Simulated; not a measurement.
Structure of LaMnO3:

```
CELL_PARAMETERS angstrom
3.95832 0.00000 0.00000
0.00000 3.95832 0.00000
0.00000 0.00000 3.95832
ATOMIC_POSITIONS crystal
Mn 0.00000 0.00000 0.00000
O 0.50000 0.00000 0.00000
O 0.00000 0.50000 0.00000
O 0.00000 0.00000 0.50000
La 0.50000 0.50000 0.50000
```

It is based on the geometry relaxed with DFT, PAW plane waves, pbe+U; the starting structure was generated, so it need not be a known form of this composition.

Question: Predict radii and indices of the first 6 visible rings (3 % of the strongest or more) for λ = 0.5594 Å and a flat detector at 210 mm.

Answer:
| ring | radius | 2θ (°) | d (Å) | hkl |
| --- | --- | --- | --- | --- |
| 1 | 29.9 mm | 8.10 | 3.96 | 100 |
| 2 | 42.6 mm | 11.47 | 2.80 | 110 |
| 3 | 52.6 mm | 14.06 | 2.29 | 111 |
| 4 | 61.2 mm | 16.25 | 1.979 | 200 |
| 5 | 69.0 mm | 18.18 | 1.770 | 210 |
| 6 | 76.2 mm | 19.93 | 1.616 | 211 |

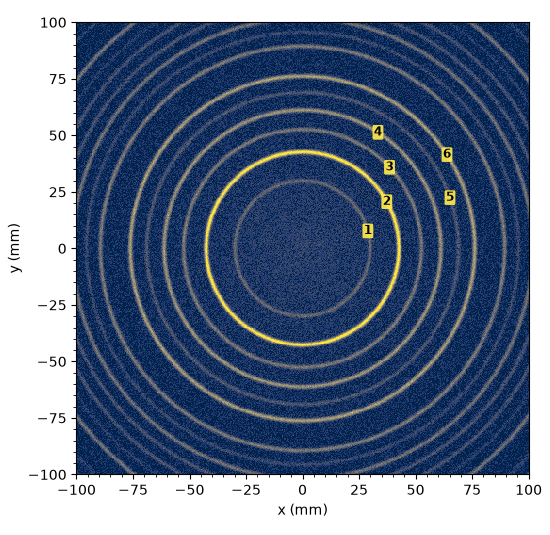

Simulated X-ray powder rings on a flat area detector normal to the beam: λ = 0.5594 Å, sample-to-detector distance 210 mm, axes in mm from the beam centre, for a fine-grained powder without texture. Kinematic intensities with B = 0.3 Å² for all atoms, without absorption; brightness goes as intensity to the power 0.5, clipped at the top, with counting noise. Reflections closer than the ring width show as one ring. The numbers mark the rings of the table.

Timing: the run behind this (5 atoms in its input) needed 30 s on 2 threads (processor not recorded). Command: `dft run input.yaml --threads 2 --pin off --max-ram 4096MiB --backend cpu --events-out ev --progress --plain --runs-dir out`. The program was a development build.
